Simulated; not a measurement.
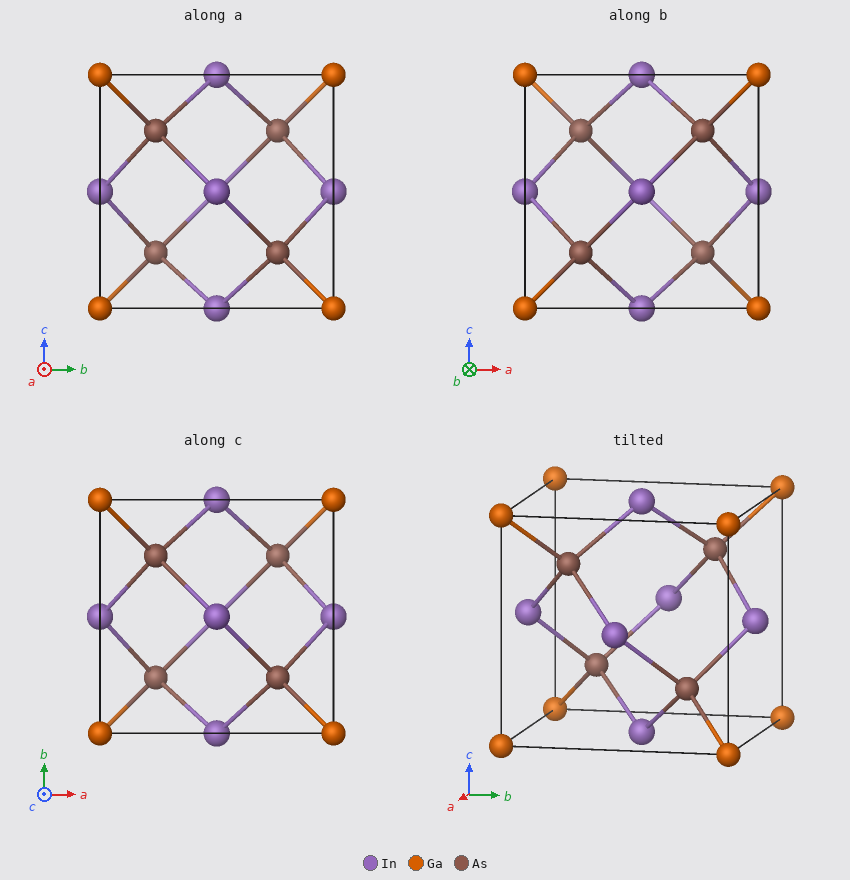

We look at a ball-and-stick model of the crystal along the a axis, along the b axis, along the c axis and slightly off an axis. The parallelepiped is the conventional unit cell.

Lattice parameters: a = 5.8238 Å, b = 5.8238 Å, c = 5.8238 Å, α = 90.000°, β = 90.000°, γ = 90.000°.

> Set out the cell and atoms as a CIF in P1 with every atom of the cell, with free fractional coordinates to two decimals.

```cif
data_structure
_symmetry_space_group_name_H-M 'P 1'
_symmetry_Int_Tables_number 1
_cell_length_a 5.8238
_cell_length_b 5.8238
_cell_length_c 5.8238
_cell_angle_alpha 90.000
_cell_angle_beta 90.000
_cell_angle_gamma 90.000
_cell_volume 197.53
loop_
_atom_site_label
_atom_site_type_symbol
_atom_site_fract_x
_atom_site_fract_y
_atom_site_fract_z
_atom_site_occupancy
In1 In 0.00 0.50 0.50 1
In2 In 0.50 0.50 0.00 1
In3 In 0.50 0.00 0.50 1
Ga1 Ga 0.00 0.00 0.00 1
As1 As 0.76 0.24 0.76 1
As2 As 0.76 0.76 0.24 1
As3 As 0.24 0.24 0.24 1
As4 As 0.24 0.76 0.76 1
```

The initial geometry was a structure type filled with these elements by a generator (whether the compound takes this form wasn't checked). The cell was then strained or its atoms displaced on purpose. The atoms were relaxed in a fixed cell with the program, DFT PBE, scalar-relativistic, plane waves, PAW.

At this level of theory the run's own cell isn't at rest (compressed, at 9 GPa), so its distances can differ from those at equilibrium, the more so the softer the solid.

Cost: the PBE relaxation behind this (8 atoms in its input) took 23 s on 4 threads of Arm Neoverse N1, with a peak memory of 0.69 GiB. Launch command: `dft run input.yaml --threads 4 --pin off --max-ram 8192MiB --backend cpu --events-out ev --progress --plain --runs-dir out`. The host was shared, and the program was a development build.
